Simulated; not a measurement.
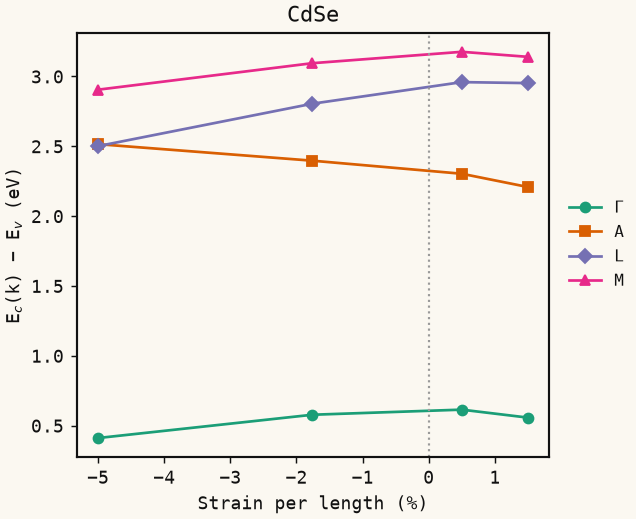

Lowest conduction level at each named k point, counted from the valence-band top at Γ. The names follow the standardised cell of this lattice; in reduced coordinates of the cell that was run, A is (0, 0, 0.5), L is (0.5, 0, 0.5) and M is (0.5, 0, 0). One run is left out (dotted line).

System: wurtzite CdSe, space group P6_3mc (No. 186), 4 atoms in the cell, relaxed with r2SCAN; unstrained, a = 4.341 Å, c = 7.077 Å (hexagonal axes). The cell is strained biaxially in the xy plane; the length along z and the atoms are relaxed again with r2SCAN. Points keep the names and reduced coordinates of the unstrained primitive cell. Computed with an electronic-structure code: PBE, built-in PAW set, no spin polarisation, no spin-orbit coupling, 12×12×4 k mesh, 420 eV cutoff, Fermi-Dirac smearing of 0.02 eV.

```
 strain  Γ (eV)  A (eV)  L (eV)  M (eV)
   −5 %    0.41    2.52    2.50    2.91
−1.76 %    0.58    2.40    2.81    3.10
 +0.5 %    0.61    2.30    2.96    3.18
 +1.5 %    0.56    2.21    2.95    3.14
```

Q: Fill in the row for 0 %.

A: Fits through the other points give 0.60 eV at Γ, 2.32 eV at A, 2.92 eV at L and 3.15 eV at M (parabolas). The run itself gives 0.61, 2.32, 2.93 and 3.16 eV, within 0.01 eV of the estimates.

Q: Which of these conduction levels is lowest, and does that change?

A: The lowest is the one at Γ, over the whole range, so among these points the gap stays direct.

Q: How fast do the levels move with strain?

A: Straight lines through the points have slopes of −44 at A and +74 at L (meV for each 1 % of strain). The points bend away from straight lines by up to 0.06 eV, so these are means over the range. No slope is given for Γ and M, where the curve bends too much.

The valence top at Γ is twofold at −5 % and single at +1.5 %, so the reference level changes its character along the series. Spin-orbit coupling is left out, which matters for Se. LDA, GGA and most meta-GGA functionals understate gaps.

Run times: 5 timed runs behind this (PBE single point; inputs of 4 atoms) needed 7.6 to 12 s of wall time each (median 10 s), on 2 to 4 threads of Intel Xeon at 2.7 GHz (where recorded). Some hosts were shared, and the program was a development build.
